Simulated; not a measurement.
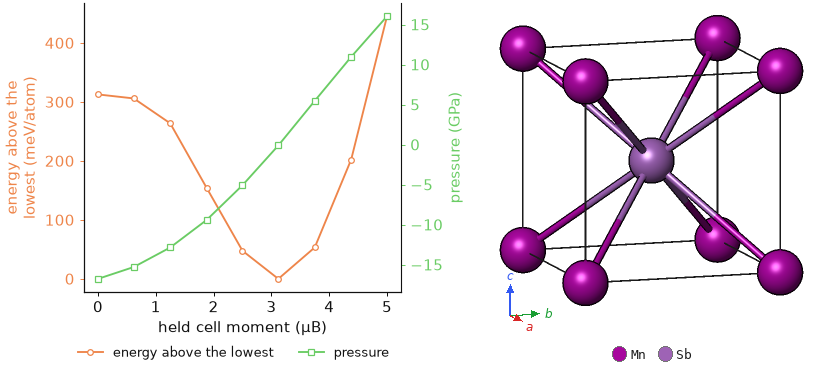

The figure shows the energy above the lowest and pressure against held cell moment for MnSb, space group Pm-3m (No. 221) (cell built by us, not taken from a database). The conventional cell is drawn beside the plot.

Cell as given: a = 3.364 Å, b = 3.364 Å, c = 3.364 Å, α = 90.00°, β = 90.00°, γ = 90.00°; 2 atoms.

How it was computed, with an electronic-structure code: fixed-spin-moment curve at fixed atoms: the total collinear moment of the cell is held, energies count from the lowest point of the curve, pressure is positive in compression; plane-wave DFT of a periodic cell. Level: PBE, collinear spin.

| setting | value |
| --- | --- |
| cell charge | 0 e |
| exact exchange fraction | 0 |
| potentials | PAW default |
| wave cutoff | 420 eV |
| k mesh | 12x12x12 |
| k shift | none |
| occupation rule | Gaussian |
| occupation width | 0.1 eV |

> At which held cell moment is the energy above the lowest least?

The lowest computed point is at held cell moment 3.12 μB (0 meV/atom).

> How does the pressure vary with held cell moment?

It rises from −16.8 GPa at held cell moment 0.00 μB to 16.0 GPa at 5.00 μB, and changes sign near 3.13 μB.

Caveats: one run started without moments.

The computed values:

```tsv
held cell moment (μB)	energy above the lowest (meV/atom)	pressure (GPa)
0.00	313	-16.8
0.62	306	-15.3
1.25	264	-12.9
1.88	154	-9.4
2.50	48	-5.1
3.12	0	-0.1
3.75	53	5.5
4.38	202	11.0
5.00	445	16.0
```

Time and hardware: 8 timed runs behind this (PBE single point; inputs of 2 atoms) needed 3.2 to 9.7 s of wall time each (median 7.5 s), on one thread of Arm Neoverse V2. Launch command: `dft run input.yaml --threads 1 --pin off --max-ram 2560MiB --backend cpu --events-out ev --progress --plain --runs-dir out`. The hosts were shared with other jobs. The program was a development build.
